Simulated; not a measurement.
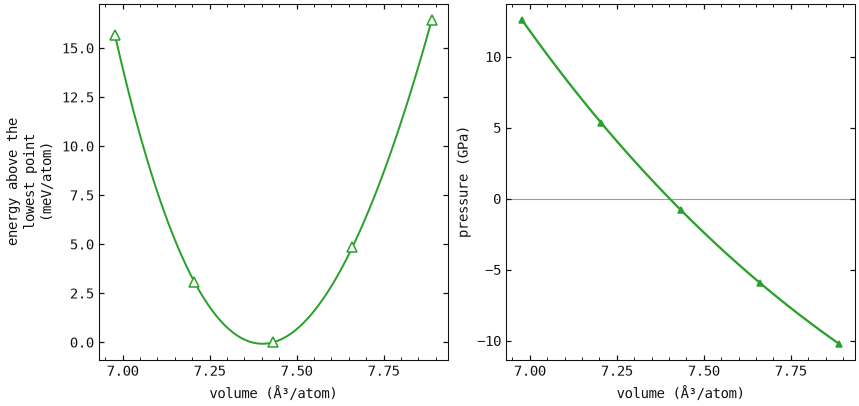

Calculation (development build): equation of state of a cubic crystal from periodic Kohn-Sham density functional theory without spin, third-order Birch-Murnaghan fit to the free energies; pressure of the converged LAPW basis. Level: r2SCAN.

```tsv
setting	value
structure type	fluorite
atoms in cell	3
space group number	225
lattice centring	face-centred primitive
k mesh	13×13×13
occupation method	Fermi–Dirac
occupation width	0.1 eV
datasets	all-electron LAPW
density tolerance	1e-09 eV
bands	15
dirac inner shells	no
nucleus	point
search for lower states	default
```

Figure. Energy above the lowest point and pressure against volume for CO₂, space group Fm-3m (No. 225) (one of a set of cubic test structures, which need not be the stable phase).

A third-order Birch–Murnaghan fit gives V0 = 7.40 Å³/atom, B0 = 186 GPa and B′ = 4.6. The energy above the lowest point is 15.7 meV/atom at volume 6.9781 Å³/atom and 16.4 meV/atom at 7.8883 Å³/atom; the lowest computed point is at volume 7.4332 Å³/atom (0.0 meV/atom). The pressure falls from 12.6 GPa at volume 6.9781 Å³/atom to −10.2 GPa at 7.8883 Å³/atom, and changes sign near 7.40 Å³/atom.

Keep in mind: cubic model structure, not the ambient form.
